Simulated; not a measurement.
Convergence test: the smearing width is varied and all else is held.
System: Hg (R-3m, 1 atom in the cell).
Method: DFT, r2SCAN, plane waves (500 eV) with PAW, scalar-relativistic; 11×11×11 k-mesh, Methfessel–Paxton smearing.
ΔE is the free energy less its value at the smallest setting, 0.01 eV.
Dashed lines or grey bands mark the tolerance: 1 meV/atom.
Values: 1 eV, 0.6 eV, 0.3 eV, 0.2 eV, 0.1 eV, 0.03 eV and 0.01 eV.

### How do the results converge (to 1 meV/atom)?

The free energy is within 1 meV/atom of the smallest setting's value from 0.6 eV down. It is off by +2.5 meV/atom at 1 eV.

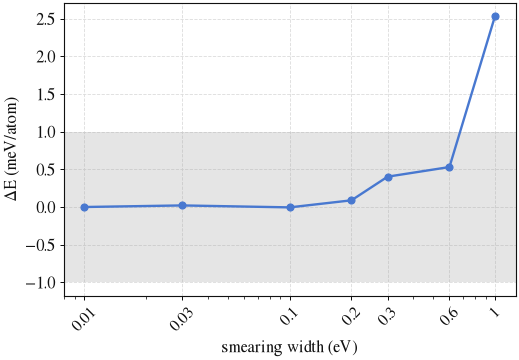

Timing: 7 timed runs behind this took 2.9 to 4.8 s of wall time each (median 4.1 s), on 2 threads of Arm Neoverse V1. The hosts were shared with other jobs. The program was a development build.
